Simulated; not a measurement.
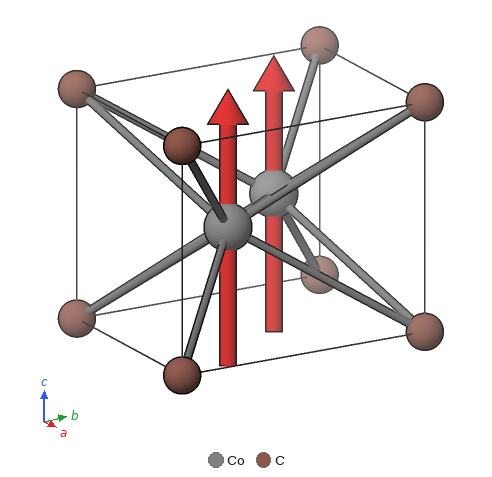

Ball-and-stick drawing of the structure, looking slightly off an axis. The edges of the simulation cell are marked. Arrows are the site magnetic moments above 0.25 μB (those induced on non-metal atoms are left out); longer means larger, and red and blue are up and down (without spin-orbit coupling the axis itself is arbitrary).

This is the state reached for Co₂C. Method: DFT PBE, scalar-relativistic, plane waves, PAW; a kinetic-energy cutoff of 420 eV, k-point mesh 12×12×18, Gaussian smearing of 0.1 eV, collinear spins.

Classify the order and state the moments.

Ferromagnetic (within this cell). Site moments: 2 Co +1.7 μB. The net spin moment of the whole cell is 3.6 μB.

Provenance: a textbook structure type filled with these elements (whether it is the usual form wasn't checked). A relaxation with DFT PBE, scalar-relativistic, plane waves, PAW gave the geometry drawn.

The PBE cell relaxation behind this (3 atoms in its input) took 69 s of wall time on one thread of Intel Xeon Platinum 8488C (Sapphire Rapids), with a peak memory of 0.55 GiB. The host was shared with other jobs. The program was a development build.
